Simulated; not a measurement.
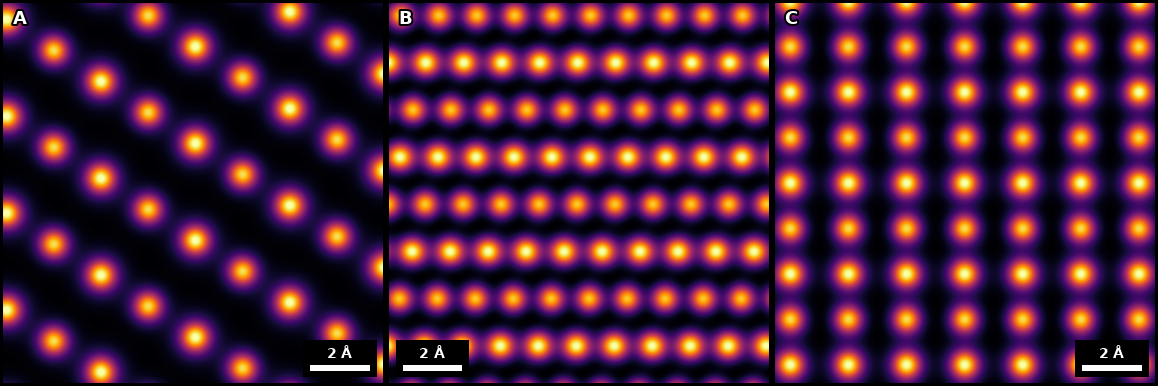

Three views of SnPd (R-3m, No. 166) along different zone axes. Simulated as the projected potential of neutral atoms (B = 0.8 Å²) blurred by a 0.58 Å probe, the thin-sample limit of integrated differential phase contrast. Structure: the geometry relaxed with DFT PBE, scalar-relativistic, plane waves, PAW; the starting structure was generated, so it need not be a known form of this composition.

```cif
data_structure
_symmetry_space_group_name_H-M 'R-3m:H'
_symmetry_Int_Tables_number 166
_cell_length_a 3.9750
_cell_length_b 3.9750
_cell_length_c 9.3273
_cell_angle_alpha 90.000
_cell_angle_beta 90.000
_cell_angle_gamma 120.000
_cell_volume 127.63
loop_
_atom_site_label
_atom_site_type_symbol
_atom_site_symmetry_multiplicity
_atom_site_Wyckoff_symbol
_atom_site_fract_x
_atom_site_fract_y
_atom_site_fract_z
_atom_site_occupancy
Sn1 Sn 3 a 0.00000 0.00000 0.00000 1
Pd1 Pd 3 b 0.33333 0.66667 0.16667 1
```

**Match the panels to the zone axes [100], [101] and [210].**

A is [100]: projected cell 3.31 × 3.44 Å, 110°. B is [101]: projected cell 1.30 × 3.26 Å, 97°, plane group p2. C is [210]: projected cell 1.99 × 3.11 Å, 90°, plane group p2mm.

Timing: the PBE cell relaxation behind this (6 atoms in its input) needed 4.6 min of wall time on one thread of Arm Neoverse V1, with a peak memory of 0.67 GiB. The command was `dft run input.yaml --threads 1 --pin off --max-ram 2560MiB --backend cpu --events-out ev --progress --plain --runs-dir out`. The host was shared, so the time is rough. The program was a development build.
